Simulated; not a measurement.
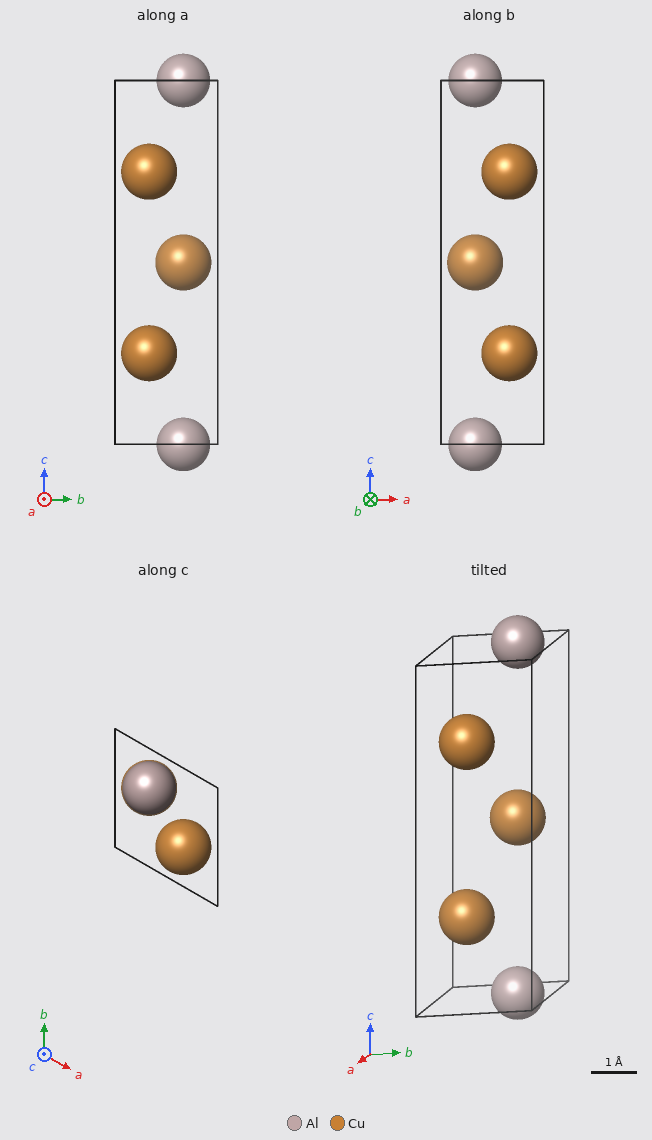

Crystal structure, spheres-only style, seen along the a axis, along the b axis, along the c axis and slightly off an axis. Lines trace the edges of the conventional unit cell.

Lattice parameters: a = 2.6800 Å, b = 2.6800 Å, c = 8.2338 Å, α = 90.000°, β = 90.000°, γ = 120.000°.

**Transcribe the picture into a CIF with its space group and independent sites.**

```cif
data_structure
_symmetry_space_group_name_H-M 'P -6 m 2'
_symmetry_Int_Tables_number 187
_cell_length_a 2.6800
_cell_length_b 2.6800
_cell_length_c 8.2338
_cell_angle_alpha 90.000
_cell_angle_beta 90.000
_cell_angle_gamma 120.000
_cell_volume 51.21
loop_
_atom_site_label
_atom_site_type_symbol
_atom_site_symmetry_multiplicity
_atom_site_Wyckoff_symbol
_atom_site_fract_x
_atom_site_fract_y
_atom_site_fract_z
_atom_site_occupancy
Al1 Al 1 c 0.3333 0.6667 0.0000 1
Cu1 Cu 1 d 0.3333 0.6667 0.5000 1
Cu2 Cu 2 i 0.6667 0.3333 0.2506 1
```

The structure comes from a structure type filled with these elements by a generator (whether the compound takes this form wasn't checked). This is the structure after a relaxation with the program, DFT PBE, scalar-relativistic, plane waves, PAW.

Run time: the PBE cell relaxation behind this (4 atoms in its input) needed 77 s of wall time on one thread of Intel Xeon 6975P-C (Granite Rapids), with a peak memory of 0.54 GiB. Command: `dft run input.yaml --threads 1 --pin off --max-ram 2560MiB --backend cpu --events-out ev --progress --plain --runs-dir out`. The host was shared, so the time is rough. The program was a development build.
